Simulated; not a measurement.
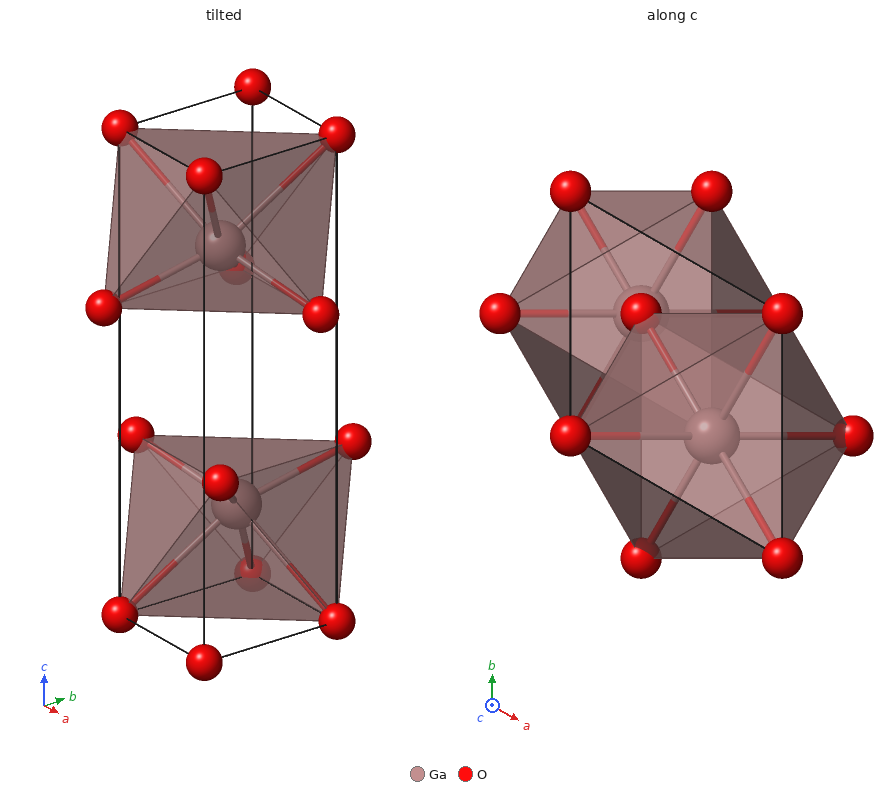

Polyhedral representation of a periodic structure, projected slightly off an axis and along the c axis. Thin lines show the conventional unit cell, with boundary atoms drawn in all their periodic places. Some atoms of the next cells are drawn as well.

Ga2O3, space group P-3m1 (No. 164), a = 2.991 Å, b = 2.991 Å, c = 6.846 Å, α = 90.00°, β = 90.00°, γ = 120.00°. The structure was taken from a structure type filled with these elements by a generator (whether the compound takes this form wasn't checked). Earlier steps of the study may have refined or changed the cell and positions. It was run through an electronic-structure code as a DFT input.

This one geometry was computed with an electronic-structure code (DFT, plane waves, PAW) at six levels of theory: dielectric-dependent PBE0 (fraction 1/eps_inf of PBE), LDA, PBE0, PBE with spin-orbit coupling, HSE06 and r2SCAN. It was relaxed beforehand with r2SCAN.

Question: Which level gives the highest pressure at this volume, and what does that say about its equilibrium volume?

Answer: Highest: PBE with spin-orbit coupling (8.3 GPa), which points to the largest equilibrium volume. Lowest, with the smallest volume: LDA (-4.7 GPa). Levels within 0.5 GPa of each other can't be told apart.

Question: How does the band gap change with the level of theory?

Answer: LDA: a gap of 2.40 eV, direct; PBE with spin-orbit coupling: a gap of 2.51 eV, direct; r2SCAN: a gap of 3.12 eV, direct; HSE06: a gap of 4.19 eV, direct; dielectric-dependent PBE0 (fraction 1/eps_inf of PBE): a gap of 4.88 eV, direct; PBE0: a gap of 4.91 eV, direct.

Question: Collect the results in a table.

Answer:
| level | cutoff (eV) | k-mesh of the run's cell | gap (eV) | pressure (GPa) |
| --- | --- | --- | --- | --- |
| dielectric-dependent PBE0 (fraction 1/eps_inf of PBE) | 420 | 6×6×2 | 4.88 | -0.2 |
| LDA | 420 | 12×12×4 | 2.40 | -4.7 |
| PBE0 | 420 | 6×6×2 | 4.91 | -0.3 |
| PBE with spin-orbit coupling | 420 | 12×12×4 | 2.51 | 8.3 |
| HSE06 | 420 | 6×6×2 | 4.19 | -0.2 |
| r2SCAN | 500 | 12×12×4 | 3.12 | 0.0 |

Gaps are taken on the k-mesh, the band path or extra points of each run.

Run times: 6 timed runs behind this (inputs of 5 atoms) took 2.4 s to 2.6 min of wall time each (median 19 s), on 2 threads of AMD EPYC 7R13 (Zen 3), plus one NVIDIA H100 GPU for 4 of the runs. For example: LDA single point, 2.4 s on 2 threads; r2SCAN single point, 4.9 s on 2 threads; PBE0 single point, 15 s on one NVIDIA H100 GPU, with 2 threads; HSE06 single point, 31 s on one NVIDIA H100 GPU, with 2 threads. Each time covers all that its run computed. The hosts were shared with other jobs. The program was a development build.
